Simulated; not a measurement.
```yaml
crystal:
  lattice:
    - [4.09341, 0.00000, 0.00000]
    - [0.00000, 4.09341, 0.00000]
    - [0.00000, 0.00000, 10.38662]
  atoms:
    - { symbol: Sb, position: [0.50000, 0.00000, 0.65810] }
    - { symbol: Sb, position: [0.00000, 0.50000, 0.34190] }
    - { symbol: Cu, position: [0.00000, 0.00000, 0.50000] }
    - { symbol: Cu, position: [0.50000, 0.50000, 0.50000] }
    - { symbol: Gd, position: [0.50000, 0.00000, 0.23844] }
    - { symbol: Gd, position: [0.00000, 0.50000, 0.76156] }
    - { symbol: Sb, position: [0.00000, 0.00000, 0.00000] }
    - { symbol: Sb, position: [0.50000, 0.50000, 0.00000] }
```

Space group P4/nmm; built by placing these elements on a known structure type; not relaxed (largest force 0.3 eV/Å); computed pressure about 8 GPa in this cell; site moments Gd: +6.9 μB and −6.9 μB in one cell of 8 atoms (antiferromagnetic in this solution, which needn't be the ground state, with nearest magnetic neighbours parallel and the sign changing further off); spin-polarised.

Computed with DFT, PAW plane waves, PBE.

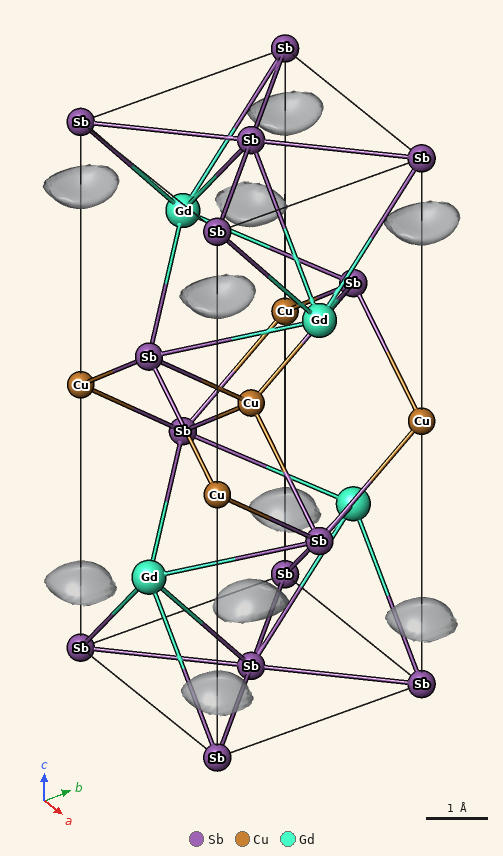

GdCuSb₂. Isosurface of the electron localisation function at 0.65 (grey), seen at an oblique angle. Core shells are left out. Sticks mark near contacts.

What do the ELF domains correspond to?

Answer. The surface consists of four lobes on Sb, pointing away from the bonds (lone pairs), counted in one cell of 8 atoms. Regions shared between cells count once.

Values along some short contacts:
Cu–Sb (2.62 Å): the ELF is about 0.40 at the midpoint. Sb–Sb (2.89 Å): the ELF reaches about 0.50 near the midpoint.

Run time: the run behind this (8 atoms in its input) took 2.8 min (wall time) on one thread (processor not recorded). The program was a development build.
